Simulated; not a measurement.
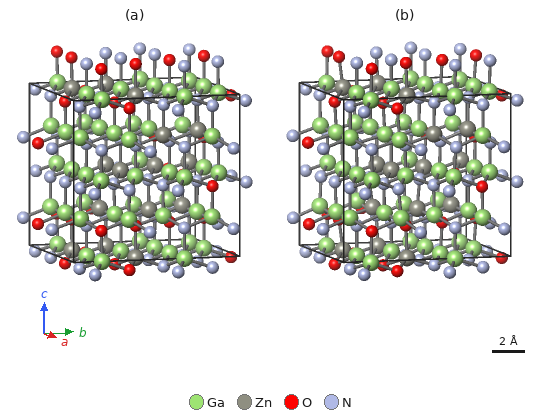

The structure of a crystal of Ga₃₆Zn₁₂O₁₂N₃₆ (a generated structure, set up in P1) before (left) and after (right) a relaxation, at one scale.

A ball-and-stick model of the cell of the calculation, seen slightly off an axis.

All numbers below come from DFT, PBEsol, PAW, plane waves. (plane-wave cutoff 420 eV; k-point mesh 1 × 1 × 1; mesh shifted by (0.5, 0.5, 0.5); no spin polarisation; cell relaxed at fixed alpha, beta, gamma; force threshold 0.03 eV/Å; at most 80 steps)

Q: Summarise the run.

A: The largest move relative to the cell is that of a Zn atom, 0.20 Å roughly along [0 3 1]. By element the largest moves are Zn 0.20 Å, N 0.18 Å, O 0.18 Å, Ga 0.17 Å. The volume changes by +0.8 %, with a 9.584 → 9.563 Å (−0.2 %), b 11.066 → 11.135 Å (+0.6 %), c 10.386 → 10.431 Å (+0.4 %). Some distances before and after: O–Zn 1.974 → 2.355 Å, O–Zn 1.948 → 2.243 Å, O–Zn 1.936 → 2.207 Å, O–Zn 1.968 → 2.226 Å. Among the angles between lasting bonds that change: Zn–N–Zn 111.5° → 93.8°, Ga–N–Ga 108.0° → 121.4°, N–Ga–N 109.4° → 121.7°. The space group stays P1 (No. 1). After 8 geometry steps the energy has fallen by 70.5 meV per atom. Largest force component: 2.6 eV/Å at the start, 0.0025 eV/Å at the end. The pressure goes from 1.00 to 0.01 GPa. The run took about 14 s of wall time on a shared GPU.
